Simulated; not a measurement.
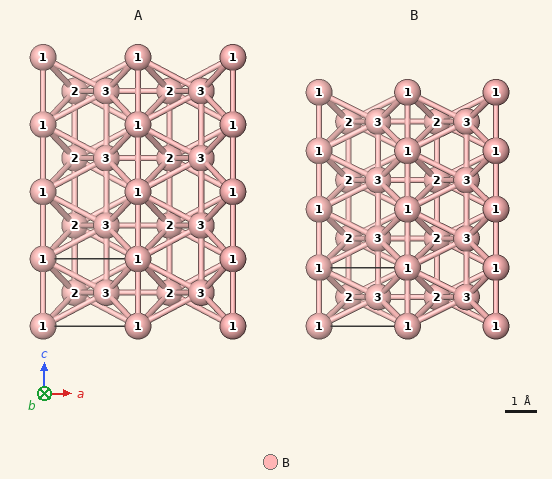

Two geometries of solid B (built on the omega_191 type) (coarse preliminary run), drawn at one scale. One is the start of a relaxation, the other its converged end. A ball-and-stick model of the cell of the calculation, repeated 2 × 1 × 4 with one cell outlined, seen along the b axis.

Method: DFT PBEsol, scalar-relativistic, plane waves, PAW. (plane-wave cutoff 420 eV; k-point mesh 6 × 6 × 8; occupations gaussian; smearing width 0.1 eV; no spin polarisation; cell and atoms relaxed; force threshold 0.04 eV/Å; at most 70 steps)

**Which geometry has the lower energy?**

Structure B is the relaxed one. Case: omega type (P6/mmm, No. 191). The atoms keep their places relative to the cell (all moves are under 0.005 Å). Cell: a = b 3.579 → 3.336 Å (−6.8 %), c 2.194 → 1.909 Å (−13.0 %). Volume −24.4 %. Among the contacts that change: B1–B1 2.194 → 1.909 Å, B1–B2 2.339 → 2.149 Å, B2–B3 2.066 → 1.926 Å. The space group stays P6/mmm (No. 191). Over 7 accepted moves (9 points after the start) the energy falls by 334 meV per atom. All forces vanish by symmetry, so only the cell relaxes. Pressure: −37.37 GPa at the start and −0.29 GPa at the end. The line search rejected the trial step at point 4 of the run, counted from 0. At 1 point the geometry stayed and the basis and grid were re-selected for the new cell (energy shift of 1.1 meV per atom at most each time).

The PBEsol cell relaxation behind this (3 atoms in its input) took 4.8 s (wall time) on one thread (processor not recorded). The program was a development build.
